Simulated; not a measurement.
# Nudged elastic band, with input and output: K16H (part 3 of 3)

The same run, continued: K16H (defect cell, 17 atoms in the cell); DFT PBEsol, scalar-relativistic, plane waves, PAW, no spin polarisation; cutoff 420 eV, 2×2×2 k-mesh, Fermi–Dirac smearing of 0.1 eV. It belongs to a series of runs on one base structure; here: band between the two ends.

Geometry of the input (Å; fractional positions):
```
10.4600  0.0000  0.0000
0.0000  10.4600  0.0000
0.0000  0.0000  10.4600
K  -0.0032  -0.0352  0.0000
K  0.5212  0.0151  0.0000
K  -0.0031  0.5355  0.0000
K  0.0117  -0.0158  0.5001
K  0.2385  0.2501  0.2340
K  0.5211  0.4857  0.0000
K  0.4814  0.0095  0.5001
K  0.7697  0.2502  0.2582
K  0.0117  0.5163  0.5001
K  0.2539  0.7500  0.2144
K  0.2385  0.2501  0.7661
K  0.4814  0.4909  0.5001
K  0.7292  0.7503  0.2644
K  0.7697  0.2502  0.7419
K  0.2538  0.7500  0.7856
K  0.7292  0.7503  0.7357
H  0.1245  0.7500  0.0002
```

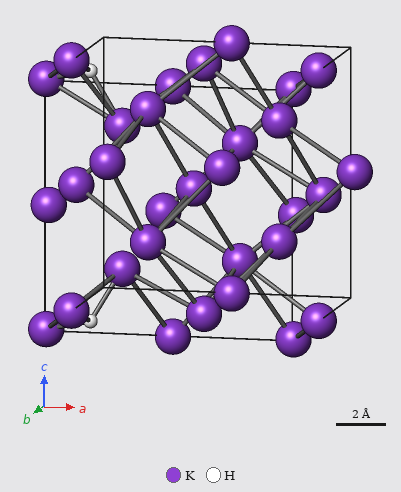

Fig. 1: The structure as given in the input (ball-and-stick view of the cell of the calculation, seen at an oblique angle). An atom can appear more than once, as a periodic image.

**Output, continued**
```
  k-point 7: bands = ["-30.2061", "-30.2054", "-30.2009", "-30.1582", "-30.1581", "-30.1521", "-30.1519", "-30.1511", "-30.1441", "-30.1428", "-30.1428", "-30.1425", "-30.1420", "-29.9918", "-29.9889", "-29.9875", "-13.7745", "-13.7602", "-13.7561", "-13.7521", "-13.7496", "-13.7494", "-13.7487", "-13.7443", "-13.7426", "-13.7293", "-13.7278", "-13.7277", "-13.7259", "-13.7215", "-13.7169", "-13.7166", "-13.7116", "-13.7097", "-13.7088", "-13.7037", "-13.6972", "-13.6958", "-13.6950", "-13.6941", "-13.6938", "-13.6931", "-13.6887", "-13.6867", "-13.6861", "-13.6801", "-13.6801", "-13.6779", "-13.6768", "-13.6766", "-13.6765", "-13.6733", "-13.6733", "-13.6716", "-13.6706", "-13.5789", "-13.5673", "-13.5640", "-13.5623", "-13.5609", "-13.5468", "-13.5175", "-13.4921", "-13.4719", "-1.0857", "0.7678", "0.7718", "0.7745", "0.7817", "0.7879", "0.8092", "0.8455", "1.5418", "3.0371", "3.0525", "3.0616", "3.0701", "3.0861", "3.0868", "3.0876", "3.1042", "3.1174", "3.1193", "3.1257", "3.1376", "3.1536", "3.1557", "3.1866", "3.5055", "3.6098"]
this run last wrote the band of iteration 11 to [file]; this run last wrote the band within `neb.f_tol` of iteration 8 to [file]
--- NEB band (9 images, 11 band iterations, 682 SCF iterations) ---
  forward barrier  = 0.063765 eV
  backward barrier = 0.063725 eV
  lagrangian_above_aufbau_ev (what the smearing adds, to first order; not taken off the barriers): saddle image -0.331564 eV, end points -0.341177 and -0.341562 eV
  climbing image's point = a first-order saddle point (lowest curvatures found: -0.12 and 0.05 eV/Å²)
  energies are F+E_penalty+E_count in eV, relative to image 0
  image     s (Å)  Δ vs image 0  max|band force component| (eV/Å)
      0    0.0000      0.000000                                 —
      1    0.4701      0.005640                          3.876e-3
      2    0.9403      0.024370                          5.010e-3
      3    1.4108      0.050235                          7.790e-3
  *   4    1.8814      0.063765                          8.185e-3
      5    2.3496      0.050386                          7.979e-3
      6    2.8176      0.024633                          5.042e-3
      7    3.2853      0.005856                          3.978e-3
      8    3.7529      0.000040                                 —
  saddle-point geometry (image 4):
  cell:  # Å, volume = 1144.4453 Å³
    - [10.46, 0.0, 0.0]
    - [0.0, 10.46, 0.0]
    - [0.0, 0.0, 10.46]
  atoms:
    - { symbol: K, position: [0.03149695676318335, -0.03135653129049764, 0.00026456951456247047] }
    - { symbol: K, position: [0.45020813803232096, -0.025783018875022705, 0.00032943201274764804] }
    - { symbol: K, position: [0.02591773200555811, 0.5499191242668867, 0.00032600000090643954] }
    - { symbol: K, position: [0.0013282362606131435, -0.0012020596248538088, 0.5002560846723911] }
    - { symbol: K, position: [0.23862974866619358, 0.26293667801547976, 0.24744595083973475] }
    - { symbol: K, position: [0.4993254870238644, 0.5008082337975512, 0.00012139490357775964] }
    - { symbol: K, position: [0.4933078671950371, 0.016970837337264316, 0.5001712825925452] }
    - { symbol: K, position: [0.7593061370580807, 0.24082141771147392, 0.22900114299827168] }
    - { symbol: K, position: [-0.01685651979890535, 0.5068336599201742, 0.5001712205061305] }
    - { symbol: K, position: [0.25445261760306087, 0.7456829573864824, 0.25231306747254073] }
    - { symbol: K, position: [0.23870585564685368, 0.2629382932461856, 0.7527239761236204] }
    - { symbol: K, position: [0.5106923349394843, 0.48946125643745236, 0.500051298925057] }
    - { symbol: K, position: [0.7372011548571442, 0.7615150850991944, 0.24742305756081637] }
    - { symbol: K, position: [0.7592719821804994, 0.2408549181522433, 0.7712422342311588] }
    - { symbol: K, position: [0.25473338329927764, 0.7453991187624381, 0.7472639840741921] }
    - { symbol: K, position: [0.7371981705682549, 0.7614397607097089, 0.7527473317237763] }
    - { symbol: H, position: [0.2140137076994792, 0.7860832239478391, -0.00024678815202840924] }
```

**The last band as extended XYZ (Å, eV, eV/Å)**
```
17
Lattice="10.4600 0.0000 0.0000 0.0000 10.4600 0.0000 0.0000 0.0000 10.4600" Properties=species:S:1:pos:R:3:forces:R:3 image=0 energy=-24272.16773
K    -0.0339   -0.3682    0.0000   -0.0024   0.0133   0.0003
K     5.4515    0.1576    0.0004   -0.0021  -0.0003   0.0000
K    -0.0323    5.6012    0.0001   -0.0054  -0.0160   0.0003
K     0.1225   -0.1655    5.2307    0.0026   0.0021   0.0000
K     2.4945    2.6159    2.4473   -0.0018   0.0004   0.0025
K     5.4503    5.0801    0.0005   -0.0010  -0.0014   0.0000
K     5.0352    0.0998    5.2307    0.0033   0.0075  -0.0001
K     8.0513    2.6173    2.7006   -0.0039   0.0003   0.0109
K     0.1226    5.4007    5.2307    0.0022  -0.0027   0.0000
K     2.6559    7.8449    2.2431    0.0006   0.0013   0.0142
K     2.4947    2.6159    8.0139   -0.0018   0.0004  -0.0025
K     5.0353    5.1350    5.2307    0.0035  -0.0079  -0.0001
K     7.6274    7.8485    2.7654    0.0014  -0.0004   0.0010
K     8.0511    2.6173    7.7605   -0.0039   0.0003  -0.0109
K     2.6552    7.8449    8.2176    0.0000   0.0012  -0.0122
K     7.6270    7.8485    7.6955    0.0015  -0.0004  -0.0010
H     1.3019    7.8447    0.0024    0.0070   0.0025  -0.0023
17
Lattice="10.4600 0.0000 0.0000 0.0000 10.4600 0.0000 0.0000 0.0000 10.4600" Properties=species:S:1:pos:R:3:forces:R:3 image=1 energy=-24272.16209
K     0.1187   -0.3437    0.0000   -0.0052  -0.0017  -0.0001
K     5.2748    0.1510    0.0012    0.0115   0.0044  -0.0001
K     0.0364    5.6119    0.0006   -0.0033  -0.0009  -0.0002
K     0.0855   -0.1356    5.2315    0.0031  -0.0017  -0.0001
K     2.4861    2.6699    2.5333    0.0006  -0.0019  -0.0030
K     5.3909    5.0992    0.0018    0.0042  -0.0023  -0.0001
K     5.0856    0.1284    5.2303   -0.0016   0.0000   0.0000
K     8.0350    2.5770    2.6122    0.0013   0.0025   0.0072
K    -0.0134    5.3832    5.2310    0.0079   0.0021   0.0000
K     2.6606    7.8091    2.3529   -0.0016   0.0021  -0.0095
K     2.4873    2.6703    7.9280    0.0005  -0.0019   0.0031
K     5.1780    5.1241    5.2298   -0.0061   0.0003   0.0000
K     7.6445    7.9118    2.6774   -0.0009  -0.0027   0.0044
K     8.0338    2.5775    7.8491    0.0013   0.0025  -0.0071
K     2.6621    7.8086    8.1083   -0.0021   0.0022   0.0100
K     7.6434    7.9112    7.7840   -0.0008  -0.0027  -0.0044
H     1.4574    7.8421    0.0005   -0.0088  -0.0002  -0.0003
17
Lattice="10.4600 0.0000 0.0000 0.0000 10.4600 0.0000 0.0000 0.0000 10.4600" Properties=species:S:1:pos:R:3:forces:R:3 image=2 energy=-24272.14336
K     0.2316   -0.3469   -0.0009   -0.0036  -0.0057   0.0004
K     5.0946    0.0669    0.0018    0.0241   0.0165  -0.0003
K     0.1363    5.6801   -0.0001   -0.0068  -0.0032   0.0004
K     0.0430   -0.0922    5.2316    0.0025  -0.0024   0.0001
K     2.4768    2.7067    2.5695    0.0016  -0.0029  -0.0017
K     5.3182    5.1479    0.0029    0.0054  -0.0037  -0.0004
K     5.1204    0.1611    5.2301   -0.0002  -0.0014   0.0002
K     8.0116    2.5490    2.4979    0.0035   0.0053   0.0087
K    -0.1128    5.3521    5.2308    0.0092   0.0029   0.0001
K     2.6746    7.7937    2.4723   -0.0035   0.0044  -0.0151
K     2.4786    2.7073    7.8920    0.0016  -0.0029   0.0016
K     5.2669    5.1063    5.2293   -0.0065   0.0013   0.0002
K     7.6578    7.9468    2.6289   -0.0009  -0.0035   0.0039
K     8.0099    2.5499    7.9635    0.0035   0.0053  -0.0087
K     2.6756    7.7927    7.9891   -0.0032   0.0045   0.0157
K     7.6565    7.9459    7.8334   -0.0011  -0.0035  -0.0042
H     1.6837    7.8857    0.0012   -0.0255  -0.0110  -0.0010
17
Lattice="10.4600 0.0000 0.0000 0.0000 10.4600 0.0000 0.0000 0.0000 10.4600" Properties=species:S:1:pos:R:3:forces:R:3 image=3 energy=-24272.11750
K     0.2985   -0.3310   -0.0002   -0.0041  -0.0065  -0.0001
K     4.8922   -0.0997    0.0019    0.0279   0.0220  -0.0005
K     0.2417    5.7540    0.0001   -0.0032  -0.0006   0.0003
K     0.0246   -0.0517    5.2319   -0.0012   0.0002   0.0000
K     2.4824    2.7345    2.5848    0.0020  -0.0033  -0.0003
K     5.2644    5.1947    0.0026   -0.0003   0.0013  -0.0003
K     5.1388    0.1698    5.2305    0.0027   0.0006   0.0001
K     7.9689    2.5252    2.4331    0.0038   0.0058   0.0037
K    -0.1604    5.3237    5.2310    0.0060   0.0007   0.0000
K     2.6780    7.7966    2.5813   -0.0048   0.0014  -0.0115
K     2.4840    2.7350    7.8770    0.0020  -0.0033   0.0003
K     5.3139    5.1117    5.2294   -0.0040  -0.0002   0.0001
K     7.6844    7.9614    2.6013   -0.0001  -0.0027   0.0025
K     7.9676    2.5260    8.0290    0.0038   0.0058  -0.0038
K     2.6796    7.7946    7.8787   -0.0052   0.0023   0.0144
K     7.6834    7.9604    7.8610   -0.0003  -0.0025  -0.0027
H     1.9375    8.0050    0.0018   -0.0250  -0.0210  -0.0023
17
Lattice="10.4600 0.0000 0.0000 0.0000 10.4600 0.0000 0.0000 0.0000 10.4600" Properties=species:S:1:pos:R:3:forces:R:3 image=4 energy=-24272.10397
K     0.3295   -0.3280    0.0028   -0.0082   0.0082  -0.0021
K     4.7092   -0.2697    0.0034    0.0061   0.0024  -0.0022
K     0.2711    5.7522    0.0034   -0.0023  -0.0060  -0.0022
K     0.0139   -0.0126    5.2327   -0.0012   0.0012  -0.0008
K     2.4961    2.7503    2.5883    0.0015  -0.0015   0.0003
K     5.2229    5.2385    0.0013   -0.0024   0.0024   0.0000
K     5.1600    0.1775    5.2318    0.0009  -0.0026  -0.0006
K     7.9423    2.5190    2.3954   -0.0013   0.0013   0.0005
K    -0.1763    5.3015    5.2318    0.0026  -0.0009  -0.0006
K     2.6616    7.7998    2.6392    0.0012  -0.0013   0.0071
K     2.4969    2.7503    7.8735    0.0013  -0.0016   0.0007
K     5.3418    5.1198    5.2305   -0.0028   0.0028  -0.0006
K     7.7111    7.9654    2.5880    0.0015  -0.0016   0.0004
K     7.9420    2.5193    8.0672   -0.0013   0.0013   0.0000
K     2.6645    7.7969    7.8164   -0.0005   0.0005  -0.0022
K     7.7111    7.9647    7.8737    0.0016  -0.0013   0.0006
H     2.2386    8.2224   -0.0026    0.0034  -0.0034   0.0016
17
Lattice="10.4600 0.0000 0.0000 0.0000 10.4600 0.0000 0.0000 0.0000 10.4600" Properties=species:S:1:pos:R:3:forces:R:3 image=5 energy=-24272.11735
K     0.3321   -0.2969    0.0001    0.0067   0.0039  -0.0001
K     4.7074   -0.2401    0.0004    0.0000   0.0028   0.0003
K     0.1021    5.5703    0.0020   -0.0218  -0.0277  -0.0005
K     0.0529   -0.0235    5.2321   -0.0002   0.0013   0.0000
K     2.4999    2.7770    2.6019    0.0026   0.0001   0.0025
K     5.2667    5.1968    0.0028   -0.0014   0.0004  -0.0003
K     5.1379    0.1618    5.2311   -0.0007  -0.0060   0.0000
K     7.9364    2.4927    2.4332   -0.0058  -0.0038   0.0037
K    -0.1687    5.3230    5.2307   -0.0005  -0.0027   0.0001
K     2.6650    7.7833    2.5818   -0.0015   0.0049  -0.0115
K     2.5010    2.7780    7.8608    0.0025   0.0003  -0.0026
K     5.3501    5.1476    5.2296    0.0002   0.0039   0.0001
K     7.7267    7.9792    2.5846    0.0033  -0.0020  -0.0003
K     7.9356    2.4940    8.0293   -0.0058  -0.0038  -0.0038
K     2.6670    7.7817    7.8784   -0.0024   0.0053   0.0146
K     7.7262    7.9776    7.8776    0.0033  -0.0020   0.0003
H     2.4547    8.5221    0.0020    0.0214   0.0251  -0.0024
17
Lattice="10.4600 0.0000 0.0000 0.0000 10.4600 0.0000 0.0000 0.0000 10.4600" Properties=species:S:1:pos:R:3:forces:R:3 image=6 energy=-24272.14310
K     0.3485   -0.2309   -0.0005    0.0058   0.0036   0.0004
K     4.7805   -0.1353    0.0003    0.0027   0.0064   0.0004
K    -0.0643    5.3689    0.0021   -0.0165  -0.0241  -0.0002
K     0.0931   -0.0415    5.2320    0.0024  -0.0025   0.0001
K     2.5140    2.8039    2.6295    0.0035   0.0008   0.0038
K     5.3129    5.1437    0.0033    0.0037  -0.0054  -0.0004
K     5.1098    0.1152    5.2311   -0.0028  -0.0093   0.0001
K     7.9128    2.4500    2.4971   -0.0053  -0.0034   0.0087
K    -0.1608    5.3413    5.2306    0.0015   0.0002   0.0002
K     2.6681    7.7865    2.4740   -0.0044   0.0036  -0.0151
K     2.5150    2.8052    7.8336    0.0035   0.0011  -0.0041
K     5.3560    5.1940    5.2297   -0.0014   0.0064   0.0002
K     7.7543    7.9852    2.5695    0.0029  -0.0016  -0.0016
K     7.9120    2.4516    7.9652   -0.0053  -0.0034  -0.0088
K     2.6692    7.7857    7.9884   -0.0046   0.0032   0.0156
K     7.7536    7.9835    7.8929    0.0029  -0.0017   0.0015
H     2.5746    8.7747    0.0016    0.0116   0.0260  -0.0009
17
Lattice="10.4600 0.0000 0.0000 0.0000 10.4600 0.0000 0.0000 0.0000 10.4600" Properties=species:S:1:pos:R:3:forces:R:3 image=7 energy=-24272.16188
K     0.3453   -0.1192    0.0005    0.0021   0.0050   0.0000
K     4.8485   -0.0355    0.0011    0.0011   0.0034  -0.0001
K    -0.1496    5.1898    0.0017   -0.0044  -0.0117   0.0000
K     0.1367   -0.0835    5.2320    0.0018  -0.0031   0.0000
K     2.5483    2.8175    2.6770    0.0027   0.0008   0.0044
K     5.3619    5.0712    0.0024    0.0024  -0.0043  -0.0001
K     5.0783    0.0175    5.2315   -0.0021  -0.0080   0.0000
K     7.8853    2.4262    2.6104   -0.0026  -0.0012   0.0074
K    -0.1284    5.3757    5.2309    0.0002   0.0016   0.0000
K     2.6534    7.8004    2.3551   -0.0023   0.0018  -0.0098
K     2.5489    2.8186    7.7856    0.0027   0.0008  -0.0044
K     5.3384    5.2813    5.2304   -0.0004   0.0062   0.0001
K     7.7905    7.9762    2.5345    0.0019  -0.0006  -0.0030
K     7.8848    2.4273    7.8521   -0.0025  -0.0013  -0.0074
K     2.6539    7.7991    8.1073   -0.0024   0.0021   0.0101
K     7.7901    7.9750    7.9280    0.0019  -0.0006   0.0030
H     2.6195    9.0013    0.0011    0.0000   0.0089  -0.0002
17
Lattice="10.4600 0.0000 0.0000 0.0000 10.4600 0.0000 0.0000 0.0000 10.4600" Properties=species:S:1:pos:R:3:forces:R:3 image=8 energy=-24272.16770
K     0.3698    0.0292    0.0004   -0.0197   0.0071   0.0006
K     4.8595    0.0288    0.0004    0.0179   0.0065   0.0005
K    -0.1494    5.0144    0.0007   -0.0014   0.0010   0.0000
K     0.1627   -0.1188    5.2320   -0.0011  -0.0025  -0.0002
K     2.6142    2.8290    2.7629    0.0000  -0.0009   0.0017
K     5.3778    5.0141    0.0007    0.0015   0.0009   0.0000
K     5.0657   -0.1186    5.2320    0.0012  -0.0025  -0.0002
K     7.8442    2.4164    2.7038    0.0000   0.0028   0.0084
K    -0.0921    5.4244    5.2313   -0.0075  -0.0026  -0.0002
K     2.6147    7.8123    2.2449   -0.0003  -0.0069   0.0217
K     2.6142    2.8304    7.6981    0.0001  -0.0011  -0.0014
K     5.3206    5.4243    5.2313    0.0076  -0.0026  -0.0001
K     7.8442    7.9630    2.4529    0.0000   0.0023   0.0012
K     7.8442    2.4168    7.7585    0.0000   0.0028  -0.0085
K     2.6147    7.8137    8.2164   -0.0002  -0.0039  -0.0143
K     7.8442    7.9624    8.0095    0.0000   0.0024  -0.0012
H     2.6130    9.1543    0.0076    0.0019  -0.0026  -0.0082
```

**Summary**

- outcome: converged
- highest image above the start: 0.064 eV
- highest image above the end: 0.064 eV
- electrons treated: 145
- hardware: 4 threads of Intel Xeon (Granite Rapids), 16 GiB of memory available, shared host
- wall time: 9.1 min (CPU time 32 min)
- peak memory: 6.4 GiB
